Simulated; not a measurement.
## Electronic structure of WSe2 in real space

```
CELL_PARAMETERS angstrom
7.59412 0.00000 0.00000
0.00000 7.59412 0.00000
0.00000 0.00000 7.59412
ATOMIC_POSITIONS crystal
W 0.00000 0.00000 0.00000
W 0.50000 0.50000 0.00000
W 0.50000 0.00000 0.50000
W 0.00000 0.50000 0.50000
W 0.25000 0.25000 0.25000
W 0.75000 0.75000 0.25000
W 0.75000 0.25000 0.75000
W 0.25000 0.75000 0.75000
Se 0.62500 0.12500 0.12500
Se 0.12500 0.62500 0.12500
Se 0.12500 0.12500 0.62500
Se 0.62500 0.62500 0.62500
Se 0.62500 0.37500 0.37500
Se 0.12500 0.87500 0.37500
Se 0.12500 0.37500 0.87500
Se 0.62500 0.87500 0.87500
Se 0.87500 0.37500 0.12500
Se 0.37500 0.87500 0.12500
Se 0.37500 0.37500 0.62500
Se 0.87500 0.87500 0.62500
Se 0.87500 0.12500 0.37500
Se 0.37500 0.62500 0.37500
Se 0.37500 0.12500 0.87500
Se 0.87500 0.62500 0.87500
```

Space group Fd-3m; started from the cubic Laves (C15)_227 prototype, which need not be the ambient phase.

All numbers below come from DFT PBE, scalar-relativistic, plane waves, PAW.

Core electrons are frozen (PAW), and the valence fields are smoothed inside the atomic spheres.

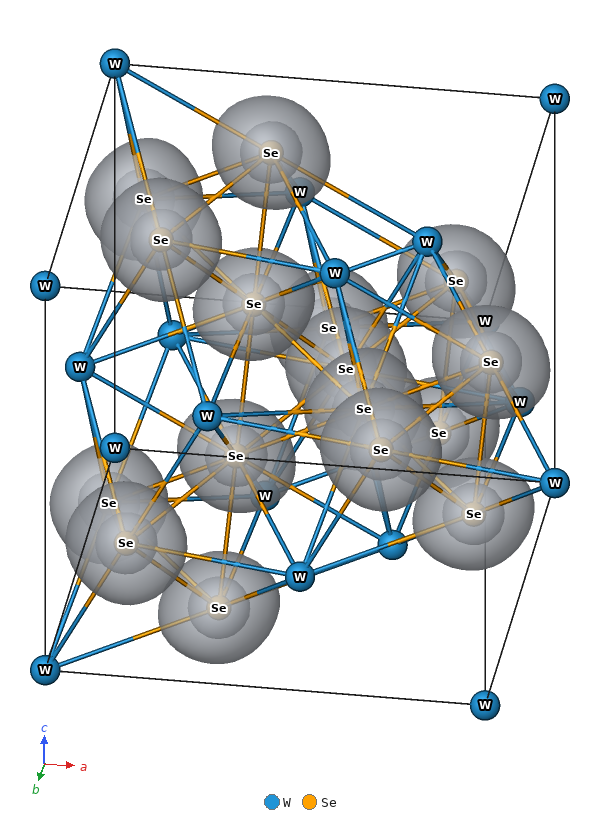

Figure 1. Isosurface of the electron localisation function at 0.65 (grey), seen at an oblique angle. Core shells and regions of very low density are left out. Sticks mark near contacts.

### What do the ELF domains correspond to?

The surface consists of 16 regions wrapped around Se (the valence shell of each), counted in one cell of 24 atoms. Regions shared between cells count once. Along the contacts the grid gives the following. Se–Se (2.68 Å): the ELF is about 0.35 at the midpoint. W–Se (3.15 Å): the ELF is about 0.25 at the midpoint: no shared electron pair shows on this line.

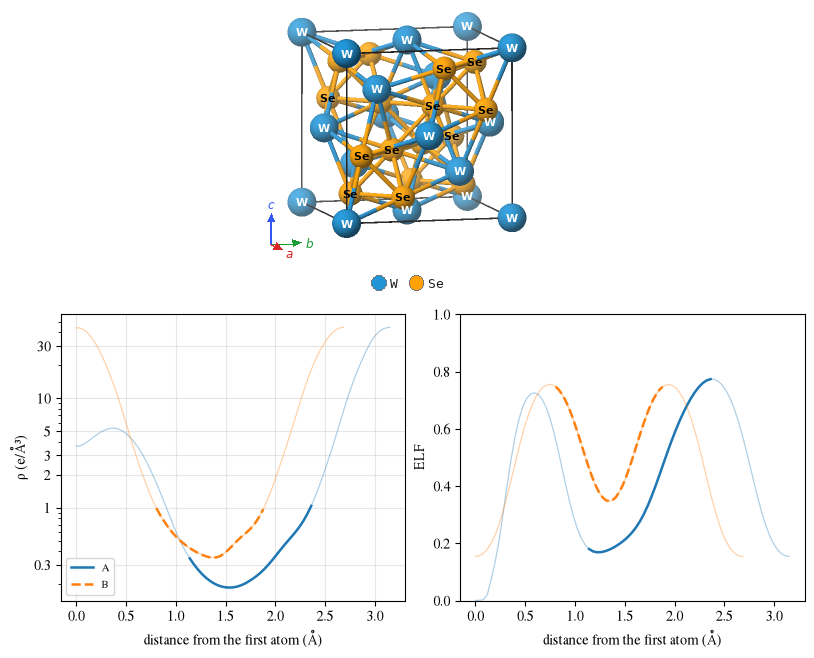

Figure 2. Valence pseudo-density and ELF along straight lines between neighbouring atoms. Thin, pale parts lie inside the atomic spheres. The structure is drawn too.

### Which curve belongs to which contact (Se–Se and W–Se)? The first atom named is at distance zero.

Curve A: W–Se (3.15 Å): ρ at the midpoint is about 0.19 e/Å³; the ELF is about 0.25 at the midpoint (no shared electron pair shows on this line). Curve B: Se–Se (2.68 Å): ρ is about 0.35 e/Å³ halfway; the ELF is about 0.35 at the midpoint.

### Does the calculation give a band gap?

It has no gap at the Fermi level in this calculation; for some compounds with open d or f shells that is a failure of the functional, or of the magnetic order tried, and not a property.

Time and hardware: the PBE cell relaxation behind this (6 atoms in its input) took 23 s (wall time) on one thread of Intel Xeon Platinum 8488C (Sapphire Rapids), with a peak memory of 0.5 GiB. Launch command: `dft run input.yaml --threads 1 --pin off --max-ram 2560MiB --backend cpu --events-out ev --progress --plain --runs-dir out`. The host was shared, and the program was a development build.
